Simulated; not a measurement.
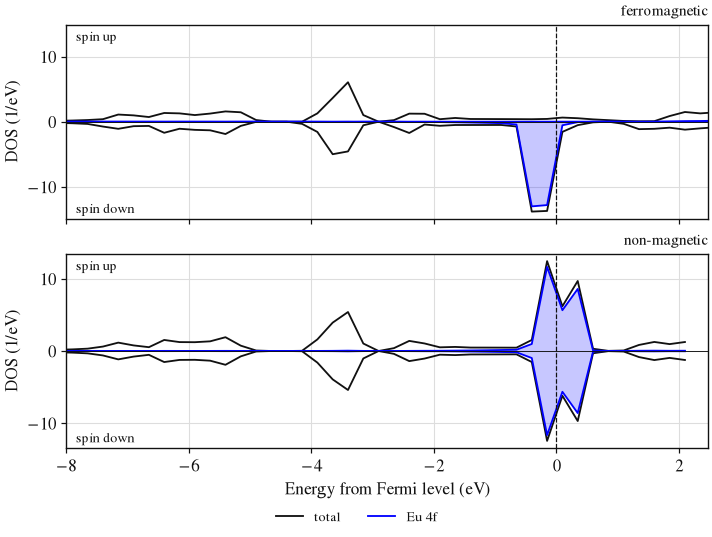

Spin-resolved densities of states of EuH₃Pd, space group Pm-3m (No. 221), 5 atoms in the cell, in two magnetic states on the same cell (spin down negative; each from its own Fermi level; a run without spin polarisation is drawn as two equal halves). Level of theory: DFT with PBE, PAW plane waves, spin-polarised, 5×5×5 k mesh, 420 eV cutoff.

Question: How does the magnetic order change the electronic structure?

Answer: Ferromagnetic: net moment 7.0 μB, local moments 7.1 μB in all, metal; non-magnetic: metal.

Question: Which of these states is lowest in energy?

Answer: The ferromagnetic one; the non-magnetic state lies 1403 meV an atom higher. Other orders weren't compared here.

The structure was built from a prototype or by substitution, so it need not be a known phase. Spin-orbit coupling is left out, which matters for Eu.

Run times: of two timed runs behind this (inputs of 5 atoms), the shorter needed 36 s of wall time and the longer 37 s, on one thread (processor not recorded). The program was a development build.
